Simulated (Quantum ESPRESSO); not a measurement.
## BN: relaxation of cell and atoms (part 1 of 2)

The run: relaxation of cell and atoms of BN (2 atoms in the cell). Method and program: Kohn-Sham DFT of a periodic cell, PBEsol, PseudoDojo 0.4.1 SR PBEsol standard, no spin polarisation (Quantum ESPRESSO 7.5).

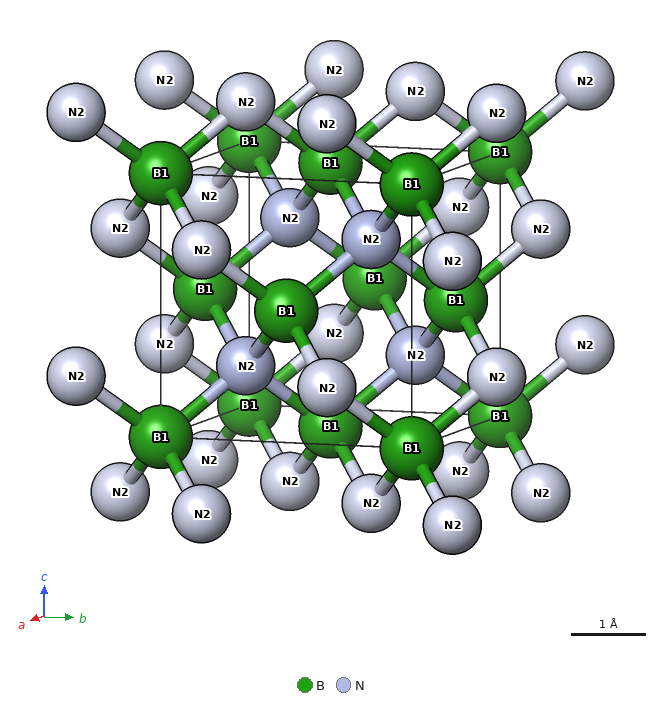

Figure 1. The structure (ball-and-stick view of the cell 4 times as large as that of the calculation, set on its symmetry axes, seen slightly off an axis; neighbours outside the cell are drawn fainter; atoms are numbered from 1 in the order of the input). Near neighbours in the crystal (not all of them lie inside the picture): B has 4 N at 1.57 Å; N has 4 B at 1.57 Å.

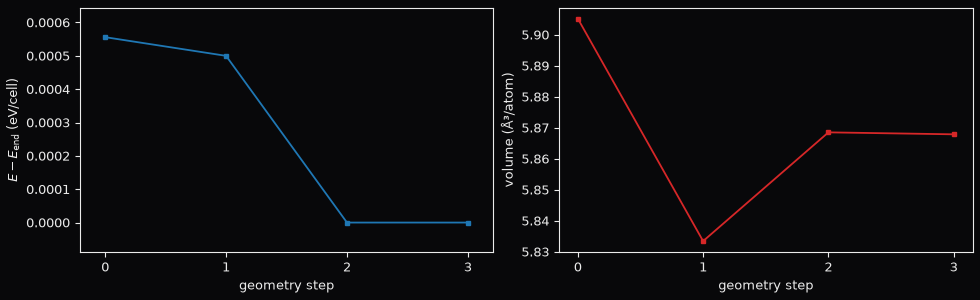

Figure 2. Progress of the relaxation, step by step (steps are counted from 0). The energy falls by 0.6 meV per cell of the calculation in 3 geometry steps. All forces vanish by symmetry, so only the cell relaxes. No atom moves by more than 0.005 Å relative to the cell. The volume changes by −0.6 %, with a = b = c 3.615 → 3.607 Å (−0.2 %). The space group stays F-43m (No. 216).

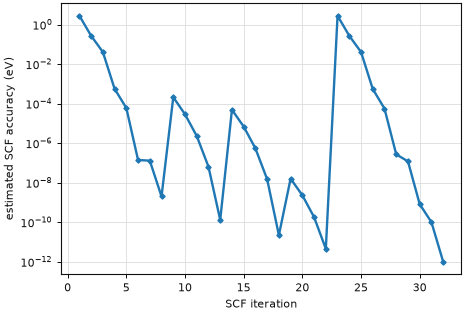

Figure 3. Convergence of the self-consistent field: estimated SCF accuracy against the iteration. The field takes 32 iterations in all.

These pictures come from the run below.

### Input
```
&CONTROL
  calculation = 'vc-relax'
  prefix = 'pwscf'
  outdir = './tmp'
  pseudo_dir = './pseudo'
  tprnfor = .true.
  tstress = .true.
  disk_io = 'low'
  nstep = 40
  forc_conv_thr = 0.0004
  etot_conv_thr = 1d-05
/
&SYSTEM
  ibrav = 0
  nat = 2
  ntyp = 2
  ecutwfc = 84
  nbnd = 9
  occupations = 'fixed'
/
&ELECTRONS
  conv_thr = 4d-10
  electron_maxstep = 120
  mixing_beta = 0.5
/
&IONS
  ion_dynamics = 'bfgs'
/
&CELL
  cell_dynamics = 'bfgs'
  press = 0
  press_conv_thr = 0.3
/
ATOMIC_SPECIES
B     10.8100 B.upf
N     14.0070 N.upf
CELL_PARAMETERS angstrom
   0.0000000000    1.8075000000    1.8075000000
   1.8075000000    0.0000000000    1.8075000000
   1.8075000000    1.8075000000    0.0000000000
ATOMIC_POSITIONS crystal
B      0.0000000000    0.0000000000    0.0000000000
N      0.2500000000    0.2500000000    0.2500000000
K_POINTS automatic
16 16 16 0 0 0
```

Launched with:
```bash
OMP_NUM_THREADS=1 pw.x -in pw.in > pw.out
```

### Log
```
This program is part of the open-source Quantum ESPRESSO suite
     for quantum simulation of materials; please cite
         "P. Giannozzi et al., J. Phys.:Condens. Matter 21 395502 (2009);
         "P. Giannozzi et al., J. Phys.:Condens. Matter 29 465901 (2017);
         "P. Giannozzi et al., J. Chem. Phys. 152 154105 (2020);
          URL
     in publications or presentations arising from this work. More details at

     Message from routine setup:
     using ibrav=0 with symmetry is DISCOURAGED, use correct ibrav instead

     G-vector sticks info
     --------------------
     sticks:   dense  smooth     PW     G-vecs:    dense   smooth      PW
     Sum         547     547    163                 8363     8363    1459

     Using Slab Decomposition

     bravais-lattice index     =            0
     lattice parameter (alat)  =       4.8305  a.u.
     unit-cell volume          =      79.7006 (a.u.)^3
     number of atoms/cell      =            2
     number of atomic types    =            2
     number of electrons       =         8.00
     number of Kohn-Sham states=            9
     kinetic-energy cutoff     =      84.0000  Ry
     charge density cutoff     =     336.0000  Ry
     scf convergence threshold =      4.0E-10
     mixing beta               =       0.5000
     number of iterations used =            8  plain     mixing
     energy convergence thresh.=      1.0E-05
     force convergence thresh. =      4.0E-04
     press convergence thresh. =      3.0E-01
     Exchange-correlation= PBESOL
                           (   1   4  10   8   0   0   0)
     nstep                     =           40

     celldm(1)=   4.830501  celldm(2)=   0.000000  celldm(3)=   0.000000
     celldm(4)=   0.000000  celldm(5)=   0.000000  celldm(6)=   0.000000

     crystal axes: (cart. coord. in units of alat)
               a(1) = (   0.000000   0.707107   0.707107 )
               a(2) = (   0.707107   0.000000   0.707107 )
               a(3) = (   0.707107   0.707107   0.000000 )

     reciprocal axes: (cart. coord. in units 2 pi/alat)
               b(1) = ( -0.707107  0.707107  0.707107 )
               b(2) = (  0.707107 -0.707107  0.707107 )
               b(3) = (  0.707107  0.707107 -0.707107 )

     PseudoPot. # 1 for B  read from file:
     B.upf
     Pseudo is Norm-conserving + core correction, Zval =  3.0
     Generated using ONCVPSP code by D. R. Hamann
     Using radial grid of 1534 points,  4 beta functions with:
                l(1) =   0
                l(2) =   0
                l(3) =   1
                l(4) =   1

     PseudoPot. # 2 for N  read from file:
     N.upf
     Pseudo is Norm-conserving + core correction, Zval =  5.0
     Generated using ONCVPSP code by D. R. Hamann
     Using radial grid of 1058 points,  4 beta functions with:
                l(1) =   0
                l(2) =   0
                l(3) =   1
                l(4) =   1

     atomic species   valence    mass     pseudopotential
     B                 3.00    10.81000     B ( 1.00)
     N                 5.00    14.00700     N ( 1.00)

     24 Sym. Ops. (no inversion) found

   Cartesian axes

     site n.     atom                  positions (alat units)
         1        B      tau(   1) = (   0.0000000   0.0000000   0.0000000  )
         2        N      tau(   2) = (   0.3535534   0.3535534   0.3535534  )

     number of k points=   145

     Number of k-points >= 100: set verbosity='high' to print them.

     Dense  grid:     8363 G-vectors     FFT dimensions: (  30,  30,  30)

     Initial potential from superposition of free atoms

     starting charge       7.9997, renormalised to       8.0000
     Starting wfcs are    8 randomized atomic wfcs +    1 random wfcs

     Self-consistent Calculation

     iteration #  1     ecut=    84.00 Ry     beta= 0.50
     Davidson diagonalization with overlap
     ethr =  1.00E-02,  avg # of iterations =  5.2

     total energy              =     -26.70757703 Ry
     estimated scf accuracy    <       0.20555500 Ry

     iteration #  2     ecut=    84.00 Ry     beta= 0.50
     Davidson diagonalization with overlap
     ethr =  2.57E-03,  avg # of iterations =  1.1

     total energy              =     -26.74282771 Ry
     estimated scf accuracy    <       0.02008902 Ry

     iteration #  3     ecut=    84.00 Ry     beta= 0.50
     Davidson diagonalization with overlap
     ethr =  2.51E-04,  avg # of iterations =  1.1

     total energy              =     -26.74420366 Ry
     estimated scf accuracy    <       0.00302027 Ry

     iteration #  4     ecut=    84.00 Ry     beta= 0.50
     Davidson diagonalization with overlap
     ethr =  3.78E-05,  avg # of iterations =  1.3

     total energy              =     -26.74435619 Ry
     estimated scf accuracy    <       0.00004130 Ry

     iteration #  5     ecut=    84.00 Ry     beta= 0.50
     Davidson diagonalization with overlap
     ethr =  5.16E-07,  avg # of iterations =  2.8

     total energy              =     -26.74436480 Ry
     estimated scf accuracy    <       0.00000444 Ry

     iteration #  6     ecut=    84.00 Ry     beta= 0.50
     Davidson diagonalization with overlap
     ethr =  5.55E-08,  avg # of iterations =  1.1

     total energy              =     -26.74436557 Ry
     estimated scf accuracy    <       0.00000001 Ry

     iteration #  7     ecut=    84.00 Ry     beta= 0.50
     Davidson diagonalization with overlap
     ethr =  1.49E-10,  avg # of iterations =  3.5

     total energy              =     -26.74436558 Ry
     estimated scf accuracy    <          9.3E-09 Ry

     iteration #  8     ecut=    84.00 Ry     beta= 0.50
     Davidson diagonalization with overlap
     ethr =  1.16E-10,  avg # of iterations =  1.1

     End of self-consistent calculation

     Number of k-points >= 100: set verbosity='high' to print the bands.

     highest occupied, lowest unoccupied level (ev):    11.1277   15.4694

!    total energy              =     -26.74436559 Ry
     estimated scf accuracy    <          1.5E-10 Ry

     The total energy is the sum of the following terms:
     one-electron contribution =       4.72996069 Ry
     hartree contribution      =       3.53331488 Ry
     xc contribution           =      -8.66685524 Ry
     ewald contribution        =     -26.34078590 Ry

     convergence has been achieved in   8 iterations

     Forces acting on atoms (cartesian axes, Ry/au):

     atom    1 type  1   force =    -0.00000000   -0.00000000    0.00000000
     atom    2 type  2   force =     0.00000000    0.00000000   -0.00000000

     Total force =     0.000000     Total SCF correction =     0.000000

     Computing stress (Cartesian axis) and pressure

          total   stress  (Ry/bohr**3)                   (kbar)     P=      -23.93
  -0.00016269  -0.00000000  -0.00000000          -23.93       -0.00       -0.00
  -0.00000000  -0.00016269  -0.00000000           -0.00      -23.93       -0.00
  -0.00000000  -0.00000000  -0.00016269           -0.00       -0.00      -23.93

     BFGS Geometry Optimization
     Energy error            =      1.6E-04 Ry
     Gradient error          =      1.2E-32 Ry/Bohr
     Cell gradient error     =      2.4E+01 kbar

     number of scf cycles    =   1
     number of bfgs steps    =   0

     enthalpy           new  =     -26.7443655851 Ry

     new trust radius        =       0.0072623009 bohr
     new conv_thr            =       0.0000000004 Ry

     new unit-cell volume =     78.73202 a.u.^3 (    11.66688 Ang^3 )
     density =      3.53219 g/cm^3

CELL_PARAMETERS (angstrom)
  -0.000000000   1.800148232   1.800148232
   1.800148232  -0.000000000   1.800148232
   1.800148232   1.800148232  -0.000000000

ATOMIC_POSITIONS (crystal)
B               -0.0000000000        0.0000000000       -0.0000000000
N                0.2500000000        0.2500000000        0.2500000000

     NEW-OLD atomic charge density approx. for the potential
     New effective cutoffs (rho, wfc):  337.74   84.68

     Self-consistent Calculation

     iteration #  1     ecut=    84.00 Ry     beta= 0.50
     Davidson diagonalization with overlap
     ethr =  1.00E-06,  avg # of iterations =  3.1

     total energy              =     -26.74436885 Ry
     estimated scf accuracy    <       0.00001533 Ry

     iteration #  2     ecut=    84.00 Ry     beta= 0.50
     Davidson diagonalization with overlap
     ethr =  1.92E-07,  avg # of iterations =  1.0

     total energy              =     -26.74436951 Ry
     estimated scf accuracy    <       0.00000214 Ry

     iteration #  3     ecut=    84.00 Ry     beta= 0.50
     Davidson diagonalization with overlap
     ethr =  2.67E-08,  avg # of iterations =  1.0

     total energy              =     -26.74436968 Ry
     estimated scf accuracy    <       0.00000017 Ry

     iteration #  4     ecut=    84.00 Ry     beta= 0.50
     Davidson diagonalization with overlap
     ethr =  2.12E-09,  avg # of iterations =  2.0

     total energy              =     -26.74436971 Ry
     estimated scf accuracy    <          4.7E-09 Ry

     iteration #  5     ecut=    84.00 Ry     beta= 0.50
     Davidson diagonalization with overlap
     ethr =  5.91E-11,  avg # of iterations =  1.8

     End of self-consistent calculation

     Number of k-points >= 100: set verbosity='high' to print the bands.

     highest occupied, lowest unoccupied level (ev):    11.3249   15.6811

!    total energy              =     -26.74436971 Ry
     estimated scf accuracy    <          9.8E-12 Ry

     The total energy is the sum of the following terms:
     one-electron contribution =       4.87918317 Ry
     hartree contribution      =       3.51059513 Ry
     xc contribution           =      -8.68578688 Ry
     ewald contribution        =     -26.44836113 Ry

     convergence has been achieved in   5 iterations

     Forces acting on atoms (cartesian axes, Ry/au):

     atom    1 type  1   force =    -0.00000000    0.00000000   -0.00000000
     atom    2 type  2   force =     0.00000000   -0.00000000    0.00000000

     Total force =     0.000000     Total SCF correction =     0.000000

     Computing stress (Cartesian axis) and pressure

          total   stress  (Ry/bohr**3)                   (kbar)     P=       23.16
   0.00015744  -0.00000000  -0.00000000           23.16       -0.00       -0.00
  -0.00000000   0.00015744  -0.00000000           -0.00       23.16       -0.00
  -0.00000000  -0.00000000   0.00015744           -0.00       -0.00       23.16

     Energy error            =      4.1E-06 Ry
     Gradient error          =      5.8E-33 Ry/Bohr
     Cell gradient error     =      2.3E+01 kbar

     number of scf cycles    =   2
     number of bfgs steps    =   1

     enthalpy           old  =     -26.7443655851 Ry
     enthalpy           new  =     -26.7443697085 Ry

     CASE: enthalpy          _new < enthalpy          _old

     new trust radius        =       0.0035494978 bohr
     new conv_thr            =            4.0E-12 Ry

     new unit-cell volume =     79.20539 a.u.^3 (    11.73703 Ang^3 )
     density =      3.51108 g/cm^3

CELL_PARAMETERS (angstrom)
  -0.000000000   1.803748787   1.803748787
   1.803748787  -0.000000000   1.803748787
   1.803748787   1.803748787  -0.000000000

ATOMIC_POSITIONS (crystal)
B               -0.0000000000        0.0000000000       -0.0000000000
N                0.2500000000        0.2500000000        0.2500000000

     NEW-OLD atomic charge density approx. for the potential
     New effective cutoffs (rho, wfc):  336.39   84.35

     Self-consistent Calculation

     iteration #  1     ecut=    84.00 Ry     beta= 0.50
     Davidson diagonalization with overlap
     ethr =  1.00E-06,  avg # of iterations =  2.0

     Threshold (ethr) on eigenvalues was too large:
     Diagonalizing with lowered threshold

     Davidson diagonalization with overlap
     ethr =  5.02E-08,  avg # of iterations =  1.4

     total energy              =     -26.74440630 Ry
     estimated scf accuracy    <       0.00000362 Ry

     iteration #  2     ecut=    84.00 Ry     beta= 0.50
     Davidson diagonalization with overlap
     ethr =  4.53E-08,  avg # of iterations =  1.0

     total energy              =     -26.74440642 Ry
     estimated scf accuracy    <       0.00000051 Ry

     iteration #  3     ecut=    84.00 Ry     beta= 0.50
     Davidson diagonalization with overlap
     ethr =  6.39E-09,  avg # of iterations =  1.0
```

Timing: the PBEsol cell relaxation behind this (2 atoms in its input) took 1.9 min of wall time on one thread of AMD EPYC 7571. The host was shared with other jobs, which can slow a run.
